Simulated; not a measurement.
System: PbS, space group P6_3/mmc (No. 194) (cell built by us, not taken from a database).

The given structure:
```
CELL_PARAMETERS angstrom
4.12667 0.00000 0.00000
-2.06334 3.57380 0.00000
0.00000 0.00000 7.35693
ATOMIC_POSITIONS crystal
Pb 0.66667 0.33333 0.75000
Pb 0.33333 0.66667 0.25000
S 0.00000 0.00000 0.00000
S 0.00000 0.00000 0.50000
```

Method: harmonic phonon frequencies at the irreducible points of a q mesh with atoms at rest in the given cell, q in fractions of the reciprocal cell vectors, no long-range term at q = 0, imaginary frequencies are negative, the first points where there are many; plane waves with PAW datasets. Level: PBE, no spin polarisation.

wave cutoff 420 eV; k mesh 12×12×6; occupations fixed; pressure 0 GPa; phonon method linear response; q mesh 2×2×1.

Describe the result: the phonon frequencies at several wave vectors (in fractions of the reciprocal vectors of the given cell).

Two modes are imaginary at (0 0 0) and (0 −0.5 0), the softest at 68.6i cm⁻¹, so the structure is dynamically unstable. The highest mode among the wave vectors computed lies at 239.8 cm⁻¹, at (0 0 0) (at the zone centre itself the field of polar modes is left out).

```tsv
at	frequency (cm⁻¹)
(0 0 0)	-68.6
(0 0 0)	0.0
(0 0 0)	0.0
(0 0 0)	0.0
(0 0 0)	52.6
(0 0 0)	52.6
(0 0 0)	106.8
(0 0 0)	106.8
(0 0 0)	107.2
(0 0 0)	127.2
(0 0 0)	127.2
(0 0 0)	239.8
(0 -0.5 0)	-12.3
(0 -0.5 0)	41.7
(0 -0.5 0)	52.1
(0 -0.5 0)	56.7
(0 -0.5 0)	61.4
(0 -0.5 0)	73.1
(0 -0.5 0)	81.6
(0 -0.5 0)	96.2
(0 -0.5 0)	136.0
(0 -0.5 0)	164.3
(0 -0.5 0)	170.8
(0 -0.5 0)	223.9
```

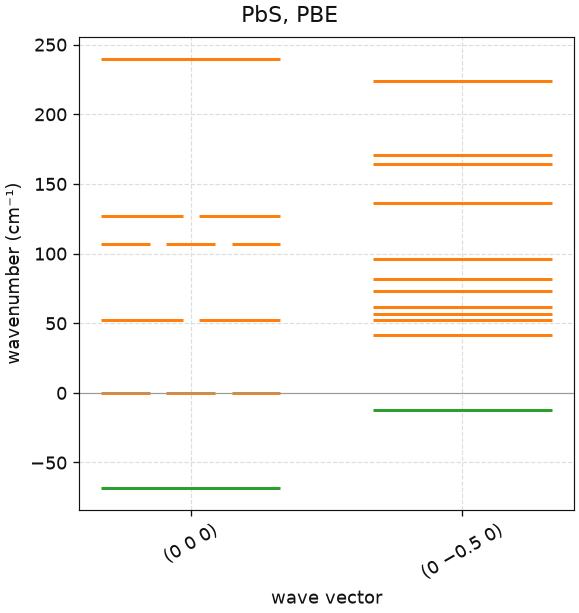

Imaginary frequencies are drawn as negative.

Limits of the calculation: a crossing between the sampled k points may be missed; vibrations at or below zero.

Cost: a run of the PBE phonon calculation behind this took 4.3 min of wall time on one thread of Intel Xeon 6975P-C (Granite Rapids), with a peak memory of 1.8 GiB. Launch command: `dft run input.yaml --threads 1 --pin off --max-ram 3072MiB --backend cpu --events-out ev --progress --plain --runs-dir out`. The host was shared, and the program was a development build.
